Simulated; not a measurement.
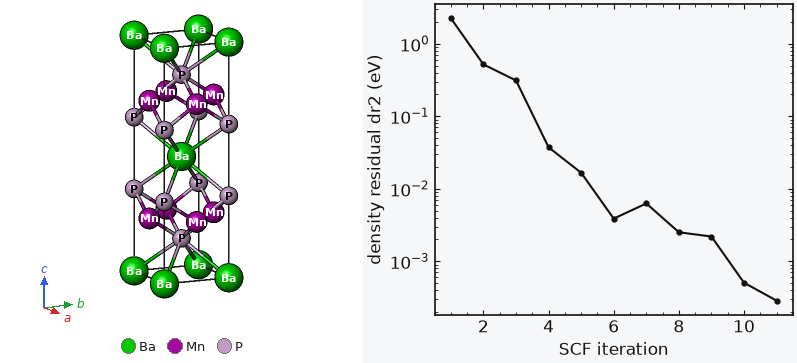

Beside the plot: the structure in its conventional cell.

The plot shows the SCF iterations of a calculation: density residual dr2.

BaMn2P2 (5 atoms in the cell), run with an electronic-structure code.

```
crystal:
  lattice:
    - [-1.8997024125, 1.8997024125, 6.4215823458]
    - [1.8997024125, -1.8997024125, 6.4215823458]
    - [1.8997024125, 1.8997024125, -6.4215823458]
  atoms:
    - { symbol: Ba, position: [0.0, 0.0, 0.0] }
    - { symbol: Mn, position: [0.75, 0.25, 0.5], spin: 3.5, spin_axis: [0, 0, 1] }
    - { symbol: Mn, position: [0.25, 0.75, 0.5], spin: 3.5, spin_axis: [0, 0, 1] }
    - { symbol: P, position: [0.3477431366, 0.3477431366, 0.0] }
    - { symbol: P, position: [0.6522568634, 0.6522568634, 0.0] }
basis:
  ecutwfc: "700 eV"
  ecutrho_ratio: 4
kpoints:
  mp_grid: { grid: [10, 10, 10] }
hamiltonian:
  xc: pbe
  pseudopotentials: { kind: paw_fr }
scf:
  occupations: { method: gaussian, width: 0.05 }
output:
  forces: true
  stress: true
magnetization:
  noncollinear: true
  spin_orbit: true
```

Run as:
```bash
dft run input.yaml --threads 4 --pin off --max-ram 7168MiB --backend cpu --events-out ev --progress --plain --runs-dir out
```

Question: Was self-consistency reached?

Answer: It did not finish: the time limit cut it off after 11 iterations. The residual is still falling at the last step (down to 2.9 × 10⁻⁴). The program keeps the magnetisation out of the quasi-Newton mixer until iteration 10 and then restarts the mixer with it. From the first spectrum the program read the system as a metal and chose the Kerker preconditioner.

A run of the calculation behind this (5 atoms in its input) was stopped at its time limit after 1.8 min of wall time on 4 threads of Arm Neoverse V1, with a peak memory of 2.5 GiB. The host was shared with other jobs. The program was a development build.
